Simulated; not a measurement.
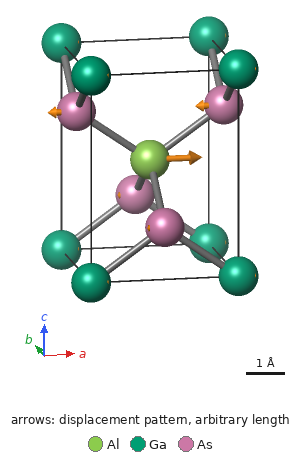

One vibrational mode of solid AlGaAs$_{2}$ (a generated structure) at the zone centre. The orange arrows are the displacements of the atoms (eigenvector over the root of the mass), of arbitrary overall length and sign. The picture is a ball-and-stick view of the cell of the calculation, seen slightly off an axis.

All numbers below come from DFT PBE, scalar-relativistic, plane waves, PAW. Set-up: plane-wave cutoff 420 eV; k-point mesh 8 × 8 × 6; occupations fixed; no spin polarisation.

Frequencies are those without the non-analytic (LO–TO) term.

What mode is this, and where does it lie in the spectrum?

Answer. This is the E mode (doubly degenerate; one member of the set is drawn) at 339 cm⁻¹, optical level 5 of 6, counted from below, infrared- and Raman-active by symmetry. All motion is along a; it stretches short Al–As bonds (2.48 Å); the kinetic energy is shared as Al 72 %, As 27 %, Ga 1 %. Its infrared intensity is 12 (D/Å)²/amu for the set.

The PBE phonon run behind this took 18 min of wall time on one thread of Intel Xeon Platinum 8259CL (Skylake/Cascade Lake), with a peak memory of 2.2 GiB. Command: `dft run input.yaml --threads 1 --pin off --max-ram 3072MiB --backend cpu --events-out ev --progress --plain --runs-dir out`. The host was shared, and the program was a development build.
